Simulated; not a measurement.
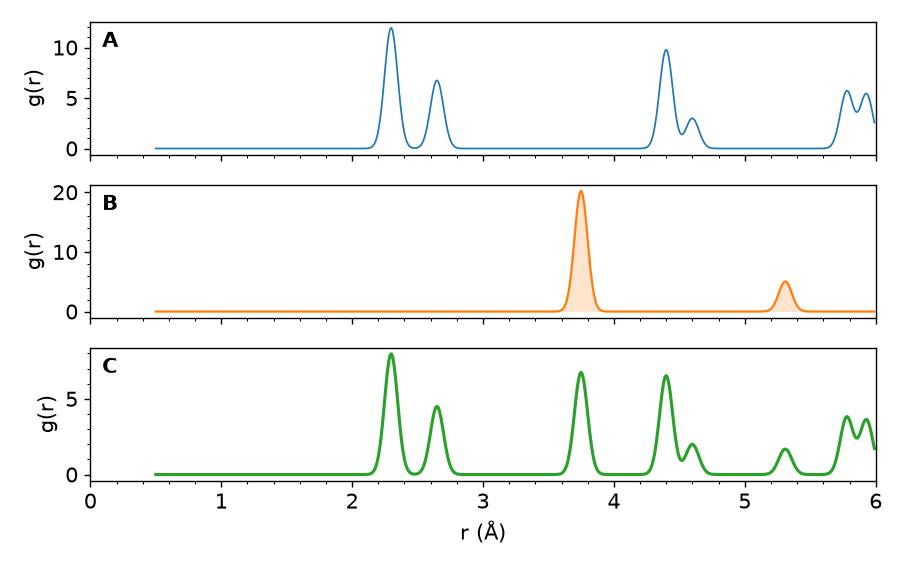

Calculated partial radial distribution functions of PrH3, each distance broadened by a Gaussian of σ = 0.05 Å. It is based on coordinates from a relaxation with the program, DFT PBEsol, scalar-relativistic, plane waves, PAW; the starting structure was generated, so it need not be a known form of this composition.

```
CELL_PARAMETERS angstrom
5.30674 0.00000 0.00000
0.00000 5.30674 0.00000
0.00000 0.00000 5.30674
ATOMIC_POSITIONS crystal
Pr 0.00000 0.00000 0.00000
H 0.50000 0.00000 0.00000
H 0.25000 0.75000 0.75000
H 0.25000 0.25000 0.75000
Pr 0.00000 0.50000 0.50000
H 0.50000 0.50000 0.50000
H 0.25000 0.25000 0.25000
H 0.25000 0.75000 0.25000
Pr 0.50000 0.00000 0.50000
H 0.00000 0.00000 0.50000
H 0.75000 0.75000 0.25000
H 0.75000 0.25000 0.25000
Pr 0.50000 0.50000 0.00000
H 0.00000 0.50000 0.00000
H 0.75000 0.25000 0.75000
H 0.75000 0.75000 0.75000
```

**The panels are unlabelled. Name the pair for each.**

panel A is Pr–H (first distance 2.30 Å); panel B is Pr–Pr (first distance 3.75 Å); panel C is H–H (first distance 2.30 Å).

**Give the first two coordination shells of each pair (distances closer than 0.12 Å counted as one shell; neighbours averaged over all atoms of the first element).**

```json
{"pair": "Pr–H", "first shell (Å)": "2.30", "neighbours in it": "8 H per Pr", "second shell (Å)": "2.65", "neighbours in the second": "6"}
{"pair": "Pr–Pr", "first shell (Å)": "3.75", "neighbours in it": "12 Pr per Pr", "second shell (Å)": "5.31", "neighbours in the second": "6"}
{"pair": "H–H", "first shell (Å)": "2.30", "neighbours in it": "5.33 H per H", "second shell (Å)": "2.65", "neighbours in the second": "4"}
```

The PBEsol elastic-constant run behind this (4 atoms in its input) needed 42 s of wall time on 4 threads (processor not recorded). The program was a development build.
